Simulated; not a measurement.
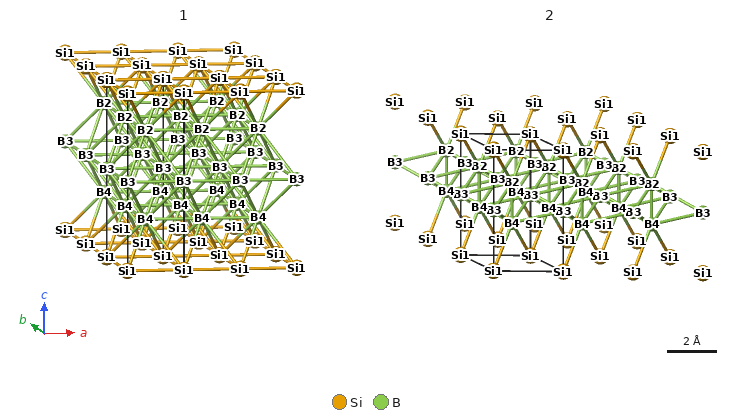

Two geometries of solid SiB$_{3}$ (a generated structure, set up in Cmmm) (coarse preliminary run), drawn at one scale. One is the start of a relaxation, the other its converged end. Style: ball-and-stick. Shown: the cell of the calculation, repeated 3 × 3 × 1 with one cell outlined, slightly off an axis.

Method: DFT PBE, scalar-relativistic, plane waves, PAW. (plane-wave cutoff 420 eV; k-point mesh 8 × 8 × 2; occupations gaussian; smearing width 0.1 eV; no spin polarisation; cell and atoms relaxed; force threshold 0.04 eV/Å; at most 70 steps)

### Which geometry has the lower energy?

Structure 2 is the relaxed one. The energy falls by 4.493 eV per cell of the calculation in 21 accepted moves (24 points after the start). Largest force component: 0.87 eV/Å at the start, 0.0051 eV/Å at the end. Pressure: −14.97 GPa at the start and −0.07 GPa at the end. The line search rejected the trial step at point 21 of the run, counted from 0. At 2 points the geometry stayed and the basis and grid were re-selected for the new cell (energy shift of 47.4 meV per cell of the calculation at most each time). The largest moves relative to the cell, 0.44 Å, are those of B2 and B4. B2 goes along −c. Si stays in place. The drawn cell changes as follows: a = b 2.348 → 2.901 Å (+23.6 %), c 7.621 → 5.212 Å (−31.6 %), γ 107.6° → 120.5°; the volume changes by −5.6 %. Near-neighbour distances that change, for instance: B2–B4 3.826 → 1.737 Å, Si1–B3 3.811 → 2.606 Å, B2–B3 2.363 → 1.681 Å, Si1–Si1 2.348 → 2.901 Å. Among the angles between lasting bonds that change: Si1–B4–Si1 72.3° → 79.3°, B2–Si1–B4 107.7° → 100.7°, B2–Si1–B2 72.3° → 79.3°. The space group stays Cmmm (No. 65).

Limits of the set-up: the k-point mesh is coarse for a cell with partly filled bands.

The PBE cell relaxation behind this (4 atoms in its input) needed 29 s of wall time on one thread of Arm Neoverse V2, with a peak memory of 0.3 GiB. Command: `dft run input.yaml --threads 1 --pin off --max-ram 2560MiB --backend cpu --events-out ev --progress --plain --runs-dir out`. The host was shared, and the program was a development build.
